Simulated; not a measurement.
**B: geometry relaxation (part 1 of 2)**

B (2 atoms in the cell), computed with DFT, PBE, PAW with the program's default frozen-core files, scalar-relativistic, no spin polarisation.

Its volume is 0.40 times that of the source entry. It belongs to a series of runs on one base structure; here: shape and atoms relaxed at 0.4 of the volume. Figures and captions count atoms from 1; the log counts them from 0 in places.

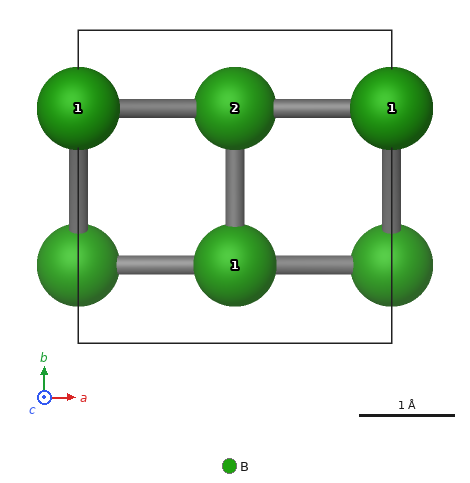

*The input geometry (ball-and-stick view of the cell 2 times as large as that of the calculation, set on its symmetry axes, along the c axis; atoms are numbered from 1 in the order of the input).*

Near neighbours in the crystal (not all of them lie inside the picture): B has 10 B at 1.18 to 1.87 Å.

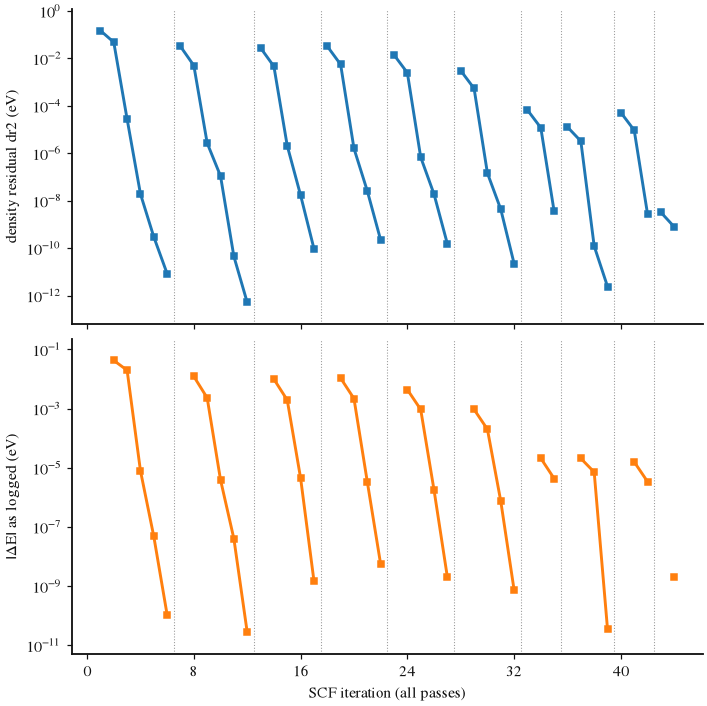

*Convergence of the self-consistent field: density residual dr2 and size of the energy change against the SCF iteration. The dotted lines part the SCF passes of the relaxation: geometry steps, rejected trials and re-solves on a re-selected basis.*

The 10 passes take 2 to 6 iterations each, 44 in all.

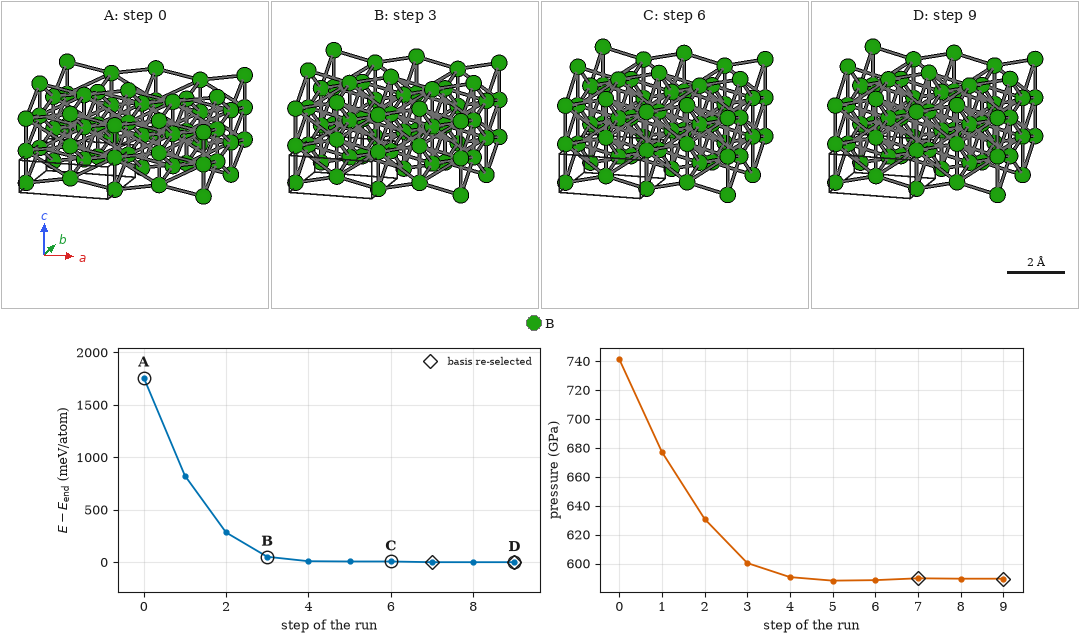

*Frames of the relaxation (ball-and-stick view of the cell 2 times as large as that of the calculation, set on its symmetry axes, repeated 2 × 2 × 3, seen slightly off an axis) above the curves, on which the letters mark them (the first geometry is step 0 here and step 1 in the log).*

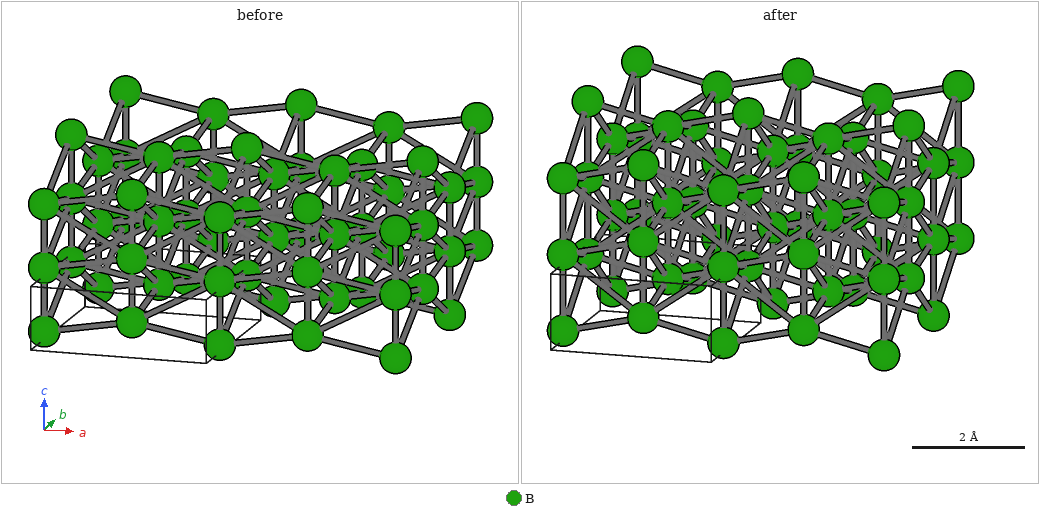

*Before (left) and after (right) the relaxation, at one scale (ball-and-stick view of the cell 2 times as large as that of the calculation, set on its symmetry axes, repeated 2 × 2 × 3, seen slightly off an axis).*

After 7 geometry steps the energy has fallen by 1760 meV per atom. All forces vanish by symmetry, so only the cell relaxes. The pressure goes from 741.36 to 589.52 GPa. No atom moves by more than 0.005 Å relative to the cell. The drawn cell changes at constant volume: a = b 3.296 → 3.011 Å (−8.7 %), c 1.176 → 1.410 Å (+19.8 %). Among the contacts that change: B1–B1 1.176 → 1.410 Å, B1–B2 1.674 → 1.546 Å. The space group stays I4_1/amd (No. 141). The energy change given includes the shifts at the re-selections in mid-walk, which come without any move. A last SCF at the same geometry on a re-selected plane-wave basis shifts the energy by +0.0 meV per atom. (Atoms are counted from 1 in the order of the input.)

These pictures come from the run below.

The input:
```yaml
crystal:
  lattice:
    - [-1.6482049752, 1.6482049752, 0.5881890963]
    - [1.6482049752, -1.6482049752, 0.5881890963]
    - [1.6482049752, 1.6482049752, -0.5881890963]
  atoms:
    - { symbol: B, position: [-0.375, -0.125, -0.25] }
    - { symbol: B, position: [0.375, 0.125, 0.25] }
kpoints:
  mp_grid: { grid: [21, 21, 21] }
scf:
  occupations: { method: fermi_dirac, width: 0.05 }
hamiltonian:
  xc: pbe
  pseudopotentials: { kind: paw }
output:
  forces: true
  stress: true
relax:
  f_tol: 0.005
  max_steps: 30
  cell: { stress_tol: 0.75, fix: [volume] }
```

Run as:
```bash
dft run input.yaml --threads 1 --pin off --max-ram 2048MiB --backend cpu --events-out ev --progress --plain --runs-dir out
```

Output:
```
basis.fft_grid_basis auto: the FFT boxes are laid along the combinations [[1, 1, 0], [0, 1, 0], [0, 0, 1]] of the cell's own vectors, 1.176, 2.404 and 2.404 Å long. The dense box has 12×18×18 points. Along the cell's own vectors, as sized, it would have 18×18×18, 1.50 times as many. Of the 16 symmetry operations that the crystal satisfies within crystal.symmetry.tolerance (time reversal apart; of a slab, those that keep its plane) the dense box along the cell's own vectors carries 16, and the one as laid loses 12 of those. basis.fft_grid_basis: typed keeps the cell's own vectors: state it where this run's energies or levels are differenced outside the engine with another run's, or held beside a run that keeps those vectors.
Engine: dft, x86_64-unknown-linux-gnu
Pseudopotentials: kind: paw
Pseudopotential: B, paw, valence charge 3, recommended cutoff 420 eV (normal), B.paw
Functional definition: PBE
  parameter kappa = 0.804
  parameter beta = 0.06672455060314922
  exchange = pbe_x(kappa = kappa, mu = beta*pi^2/3)
  correlation = pbe_c(beta = beta)
Crystal: 2 atoms, lattice volume = 6.391 Å³
Basis set: ecut = 420 eV, 109 PW (Γ), FFT grids on a1+a2, a2, a3, exchange–correlation on 24×36×36 points (8 copies of the dense FFT grid, shifted against one another)
Bands: 7, of which v1, the nominal top of the filled ones, is band 3 counted from 1 (2 counted from 0)
Symmetry: 16 space group operations
Space group: I41/amd (ITA 141), of the structure as read, at distance tolerance 1.9e-5 Å
k-points: 726 of 9261
Non-local potential: B, projectors of the file, l = 0: 2, l = 1: 2, l = 2: 1
PAW form: soft (Blöchl's): semilocal exchange-correlation on the pseudo side does not see the compensation charge
PAW one-centre angular grid: B, 110 points (default); XC on 64 Gauss nodes
Initial density: superposition of atomic densities (neutral atoms: chi_scale 0, normalization atom), corrected by the library's trained network
Initial wavefunctions: pseudopotential atomic-orbital guess
Functional: x = pbe(κ = 0.804, μ = 0.2195149727645171), c = pbe(β = 0.06672455060314922)
SCF iter   1: F=—  HF=-298.756642 eV  |F-HF|=—  |Δ(HF+E_count)|=         —  Δρ=7.42e-2  dr2=1.48e-1  ethr=1.77e-3  ⟨swp⟩=4.7  Hψ=36158  notcnv=0
preconditioner: auto → none  [metal: Δε(μ)=0.027 eV  Ē_g=24.325 eV  σ=0.050 eV  W_gap=0.13  n_scr=4 (ndim 8)  ℏωp=36.0 eV  f_vac=0.000  D(μ)=0.11/eV (n_scr^D=0)  sad-step TF]
SCF iter   2: F=—  HF=-298.714262 eV  |F-HF|=—  |Δ(HF+E_count)|=   4.24e-2  Δρ=4.14e-2  dr2=4.79e-2  ethr=1.77e-3  ⟨swp⟩=1.5  Hψ=11459  notcnv=0  defer=10
SCF iter   3: F=—  HF=-298.694579 eV  |F-HF|=—  |Δ(HF+E_count)|=   1.97e-2  Δρ=1.16e-3  dr2=2.77e-5  ethr=7.98e-4  ⟨swp⟩=3.0  Hψ=9619  notcnv=0  defer=187
SCF iter   4: F=—  HF=-298.694587 eV  |F-HF|=—  |Δ(HF+E_count)|=   7.91e-6  Δρ=4.11e-5  dr2=1.93e-8  ethr=4.62e-7  ⟨swp⟩=1.5  Hψ=5523  notcnv=0  defer=187
iter 5 did not close the SCF: its close was put off for the readings that it lacked (scf_convergence_deferred on its scf_iter line)
SCF iter   5: F=-298.694587 eV  HF=-298.694587 eV  |F-HF|=7.80e-11  |Δ(HF+E_count)|=   4.79e-8  Δρ=5.07e-6  dr2=2.98e-10  ethr=3.21e-10  ⟨swp⟩=2.0  Hψ=6796  notcnv=0  defer=187
SCF iter   6: F=-298.694587 eV  HF=-298.694587 eV  |F-HF|=4.60e-12  |Δ(HF+E_count)|=  1.07e-10  Δρ=5.86e-7  dr2=8.40e-12  ethr=4.96e-12  ⟨swp⟩=1.0  Hψ=14328  notcnv=0
SCF 1 converged in 6 iterations: F = -298.694587 eV  dr2 = 8.40e-12
  greatest PAW one-centre occupation: 0.804 electrons in one spin orbital (limit 2), on the B atom at site 1 (counted from 0), in its partial waves of l = 1
relax step   1: F+E_penalty+E_count = -298.69458697 eV  Δ(F+E_penalty+E_count) = +0.000e0 eV  max|allowed force component| = 1.735e-18 eV/Å  Δτ_max = 0.0000 Å  P = +741.363 GPa  Ω = 6.391 Å³  fix = [volume]  reactions: volume +741.363 GPa  (6 SCF iters, dr2 threshold 1.00e-7 eV, accepted)
Basis set: ecut = 420 eV, 111 PW (Γ), FFT grids on a1+a2, a2, a3, exchange–correlation on 24×36×36 points (8 copies of the dense FFT grid, shifted against one another)
Initial density: handed on by an earlier stage of this run
Initial wavefunctions: those handed on with the density
iter 1 solved again at ethr=5.32e-4 eV; its pass at ethr=3.10e-3 eV (dr2=3.19e-2 eV) is discarded
SCF iter   1: F=—  HF=-300.579760 eV  |F-HF|=—  |Δ(HF+E_count)|=         —  Δρ=3.45e-2  dr2=3.17e-2  ethr=5.32e-4  ⟨swp⟩=1.0  Hψ=49465  notcnv=0
preconditioner: auto → none  [metal: Δε(μ)=0.025 eV  Ē_g=24.449 eV  σ=0.050 eV  W_gap=0.12  n_scr=0 (ndim 8)  ℏωp=36.0 eV  f_vac=0.000  D(μ)=0.20/eV (n_scr^D=0)]
SCF iter   2: F=—  HF=-300.567560 eV  |F-HF|=—  |Δ(HF+E_count)|=   1.22e-2  Δρ=1.41e-2  dr2=4.99e-3  ethr=5.29e-4  ⟨swp⟩=2.0  Hψ=7836  notcnv=0
SCF iter   3: F=—  HF=-300.565262 eV  |F-HF|=—  |Δ(HF+E_count)|=   2.30e-3  Δρ=4.38e-4  dr2=2.68e-6  ethr=8.31e-5  ⟨swp⟩=2.9  Hψ=9362  notcnv=0
SCF iter   4: F=—  HF=-300.565258 eV  |F-HF|=—  |Δ(HF+E_count)|=   3.91e-6  Δρ=5.74e-5  dr2=1.10e-7  ethr=4.47e-8  ⟨swp⟩=1.4  Hψ=5621  notcnv=0
iter 5 did not close the SCF: its close was put off for the readings that it lacked (scf_convergence_deferred on its scf_iter line)
SCF iter   5: F=-300.565258 eV  HF=-300.565258 eV  |F-HF|=8.13e-12  |Δ(HF+E_count)|=   4.03e-8  Δρ=1.43e-6  dr2=4.50e-11  ethr=1.84e-9  ⟨swp⟩=2.0  Hψ=6741  notcnv=0
SCF iter   6: F=-300.565258 eV  HF=-300.565258 eV  |F-HF|=2.84e-13  |Δ(HF+E_count)|=  2.77e-11  Δρ=1.77e-7  dr2=5.16e-13  ethr=1.00e-12  ⟨swp⟩=1.0  Hψ=14214  notcnv=0
SCF 2 converged in 6 iterations: F = -300.565258 eV  dr2 = 5.16e-13
  greatest PAW one-centre occupation: 0.754 electrons in one spin orbital (limit 2), on the B atom at site 1 (counted from 0), in its partial waves of l = 1
relax step   2: F+E_penalty+E_count = -300.56525781 eV  Δ(F+E_penalty+E_count) = -1.871e0 eV  max|allowed force component| = 3.469e-18 eV/Å  Δτ_max = 0.0000 Å  P = +677.174 GPa  Ω = 6.391 Å³  energy of the carried Pulay correction = +5.855e-4 eV  fix = [volume]  reactions: volume +677.174 GPa  (6 SCF iters, dr2 threshold 2.00e-7 eV, accepted)
Basis set: ecut = 420 eV, 119 PW (Γ), FFT grids on a1+a2, a2, a3, exchange–correlation on 24×36×36 points (8 copies of the dense FFT grid, shifted against one another)
iter 1 solved again at ethr=4.65e-4 eV; its pass at ethr=3.10e-3 eV (dr2=2.79e-2 eV) is discarded
SCF iter   1: F=—  HF=-301.660724 eV  |F-HF|=—  |Δ(HF+E_count)|=         —  Δρ=3.23e-2  dr2=2.77e-2  ethr=4.65e-4  ⟨swp⟩=1.0  Hψ=49337  notcnv=0
preconditioner: auto → none  [metal: Δε(μ)=0.065 eV  Ē_g=24.538 eV  σ=0.050 eV  W_gap=0.31  n_scr=0 (ndim 8)  ℏωp=36.0 eV  f_vac=0.000  D(μ)=0.17/eV (n_scr^D=0)]
SCF iter   2: F=—  HF=-301.650866 eV  |F-HF|=—  |Δ(HF+E_count)|=   9.86e-3  Δρ=1.34e-2  dr2=4.59e-3  ethr=4.62e-4  ⟨swp⟩=2.0  Hψ=7629  notcnv=0
SCF iter   3: F=—  HF=-301.648924 eV  |F-HF|=—  |Δ(HF+E_count)|=   1.94e-3  Δρ=3.56e-4  dr2=2.07e-6  ethr=7.66e-5  ⟨swp⟩=2.4  Hψ=7692  notcnv=0
SCF iter   4: F=—  HF=-301.648919 eV  |F-HF|=—  |Δ(HF+E_count)|=   4.50e-6  Δρ=3.19e-5  dr2=1.70e-8  ethr=3.33e-9  ⟨swp⟩=4.5  Hψ=14571  notcnv=0
SCF iter   5: F=-301.648919 eV  HF=-301.648919 eV  |F-HF|=3.41e-13  |Δ(HF+E_count)|=   1.52e-9  Δρ=2.32e-6  dr2=9.59e-11  ethr=2.83e-10  ⟨swp⟩=2.0  Hψ=14508  notcnv=0
SCF 3 converged in 5 iterations: F = -301.648919 eV  dr2 = 9.59e-11
  greatest PAW one-centre occupation: 0.724 electrons in one spin orbital (limit 2), on the B atom at site 1 (counted from 0), in its partial waves of l = 0
relax step   3: F+E_penalty+E_count = -301.64891934 eV  Δ(F+E_penalty+E_count) = -1.084e0 eV  max|allowed force component| = 1.735e-18 eV/Å  Δτ_max = 0.0000 Å  P = +630.880 GPa  Ω = 6.391 Å³  energy of the carried Pulay correction = +1.185e-3 eV  fix = [volume]  reactions: volume +630.880 GPa  (5 SCF iters, dr2 threshold 2.00e-7 eV, accepted)
Basis set: ecut = 420 eV, 127 PW (Γ), FFT grids on a1+a2, a2, a3, exchange–correlation on 24×36×36 points (8 copies of the dense FFT grid, shifted against one another)
iter 1 solved again at ethr=5.41e-4 eV; its pass at ethr=3.10e-3 eV (dr2=3.25e-2 eV) is discarded
SCF iter   1: F=—  HF=-302.125049 eV  |F-HF|=—  |Δ(HF+E_count)|=         —  Δρ=3.45e-2  dr2=3.23e-2  ethr=5.41e-4  ⟨swp⟩=1.0  Hψ=49141  notcnv=0
preconditioner: auto → none  [metal: Δε(μ)=0.015 eV  Ē_g=24.569 eV  σ=0.050 eV  W_gap=0.08  n_scr=0 (ndim 8)  ℏωp=36.0 eV  f_vac=0.000  D(μ)=0.28/eV (n_scr^D=0)]
SCF iter   2: F=—  HF=-302.114386 eV  |F-HF|=—  |Δ(HF+E_count)|=   1.07e-2  Δρ=1.44e-2  dr2=5.52e-3  ethr=5.38e-4  ⟨swp⟩=1.7  Hψ=6021  notcnv=0
SCF iter   3: F=—  HF=-302.112210 eV  |F-HF|=—  |Δ(HF+E_count)|=   2.18e-3  Δρ=2.88e-4  dr2=1.59e-6  ethr=9.20e-5  ⟨swp⟩=1.8  Hψ=6202  notcnv=0
SCF iter   4: F=—  HF=-302.112206 eV  |F-HF|=—  |Δ(HF+E_count)|=   3.33e-6  Δρ=3.79e-5  dr2=2.57e-8  ethr=3.33e-9  ⟨swp⟩=4.7  Hψ=14709  notcnv=0
SCF iter   5: F=-302.112206 eV  HF=-302.112206 eV  |F-HF|=4.65e-11  |Δ(HF+E_count)|=   5.48e-9  Δρ=3.71e-6  dr2=2.20e-10  ethr=4.28e-10  ⟨swp⟩=2.0  Hψ=14573  notcnv=0
SCF 4 converged in 5 iterations: F = -302.112206 eV  dr2 = 2.20e-10
  greatest PAW one-centre occupation: 0.713 electrons in one spin orbital (limit 2), on the B atom at site 1 (counted from 0), in its partial waves of l = 0
relax step   4: F+E_penalty+E_count = -302.11220638 eV  Δ(F+E_penalty+E_count) = -4.633e-1 eV  max|allowed force component| = 3.469e-18 eV/Å  Δτ_max = 0.0000 Å  P = +600.355 GPa  Ω = 6.391 Å³  energy of the carried Pulay correction = +1.820e-3 eV  fix = [volume]  reactions: volume +600.355 GPa  (5 SCF iters, dr2 threshold 2.00e-7 eV, accepted)
iter 1 solved again at ethr=2.36e-4 eV; its pass at ethr=3.10e-3 eV (dr2=1.42e-2 eV) is discarded
```

Timing: the run behind this (2 atoms in its input) took 16 s of wall time on one thread of AMD EPYC 9R14 (Zen 4), with a peak memory of 0.4 GiB. The host was shared, and the program was a development build.
